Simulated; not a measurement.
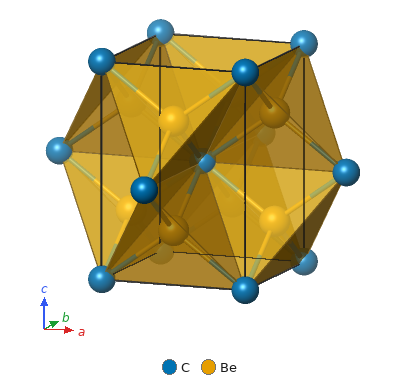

An orthographic polyhedral view of the structure, slightly off an axis. The outline marks the conventional unit cell. Some neighbours outside the box are added.

Be2C, space group Immm (No. 71), a = 3.004 Å, b = 3.106 Å, c = 4.321 Å, α = 90.00°, β = 90.00°, γ = 90.00°. The initial geometry was a structure type filled with these elements by a generator (whether the compound takes this form wasn't checked). The cell was then strained or its atoms displaced on purpose. It was the input of a calculation with the program.

This one geometry was computed with an electronic-structure code (DFT, plane waves, PAW) at three levels of theory: HSE06, r2SCAN and PBE. It was relaxed with r2SCAN and then strained.

### Which level gives the highest pressure at this volume, and what does that say about its equilibrium volume?

Highest: PBE (1.4 GPa), which points to the largest equilibrium volume. Lowest, with the smallest volume: HSE06 (-1.8 GPa). Levels within 0.5 GPa of each other can't be told apart.

### How does the band gap change with the level of theory?

PBE: a gap of 1.08 eV, indirect; r2SCAN: a gap of 1.43 eV, indirect; HSE06: a gap of 1.83 eV, indirect.

### Collect the results in a table.

| level | cutoff (eV) | k-mesh of the run's cell | gap (eV) | pressure (GPa) |
| --- | --- | --- | --- | --- |
| HSE06 | 420 | 8×8×8 | 1.83 | -1.8 |
| r2SCAN | 500 | 10×10×10 | 1.43 | 0.3 |
| PBE | 420 | 10×10×10 | 1.08 | 1.4 |

Gaps are taken on the k-mesh or band path of each run.

Wall time of the runs with 3 atoms in the input: PBE single point, 0.48 s; r2SCAN single point, 0.83 s; HSE06 single point, 12 s. They ran on 4 threads (processor not recorded). Launch command: `dft run input.yaml --threads 4 --pin off --max-ram 3686MiB --backend cpu --events-out ev --progress --plain --runs-dir out`. The times give a sense of scale, and aren't a controlled comparison. The program was a development build.
